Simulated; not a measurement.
YbAg (slab)

The calculation's input:

```
crystal:
  lattice:
    - [3.5760826052, 0.0, 0.0]
    - [0.0, 3.5760826052, 0.0]
    - [0.0, 0.0, 22.3641239078]
  atoms:
    - { symbol: Ag, position: [0.5, 0.5, 0.3800730149] }
    - { symbol: Yb, position: [0.0, 0.0, 0.4600243383] }
    - { symbol: Ag, position: [0.5, 0.5, 0.5399756617] }
    - { symbol: Yb, position: [0.0, 0.0, 0.6199269851] }
basis:
  ecutwfc: 420
kpoints:
  mp_grid: { grid: [8, 8, 1] }
hamiltonian:
  xc: pbesol
scf:
  occupations: { method: gaussian, width: 0.1 }
output:
  forces: true
  eigenvalues: true
  write_density: true
  write_potential: true
  elf: true
  volumetric_format: npy
relax:
  adjacent_minimum: "off"
  f_tol: 0.03
  max_steps: 70
  constraints: [{ sites: [0, 1] }]
efield:
  axis: 3
  dipole_correction: true
  ramp_width: 0.04
```

Launched as:

```sh
dft run input.yaml --threads 4 --pin off --max-ram 10240MiB --backend cpu --events-out ev --progress --plain --runs-dir out
```

The fields are those of the run's last geometry, not of the input's.

Built by placing these elements on a known structure type; computed without spin polarisation; no Hubbard U on the f states and no spin–orbit coupling.

The calculation used DFT PBEsol, scalar-relativistic, plane waves, PAW.

**Predict the valence pseudo-density and electron localisation function between the atoms.**

Yb–Ag (3.05 Å): the density is about 0.18 e/Å³ at the midpoint; the ELF is about 0.20 at the midpoint: no shared electron pair shows on this line.
Yb–Yb (3.50 Å): the density is about 0.08 e/Å³ at the midpoint; the ELF is about 0.05 at the midpoint; no shared electron pair shows on this line.
Yb–Ag (3.10 Å): the density is about 0.16 e/Å³ at the midpoint; the ELF is about 0.20 at the midpoint; no shared electron pair shows on this line.

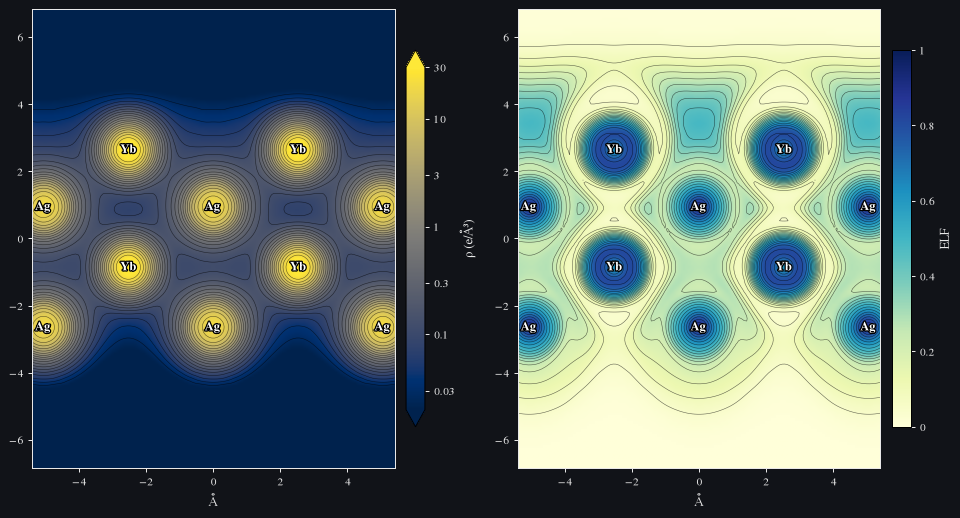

Computed valence pseudo-density and electron localisation function on the (11̄0) plane of the calculation cell, a cut from vacuum to vacuum, in this order. 

Cost: the PBEsol relaxation behind this (4 atoms in its input) took 25 s of wall time on 4 threads of Arm Neoverse V1, with a peak memory of 0.7 GiB. The host was shared, and the program was a development build.
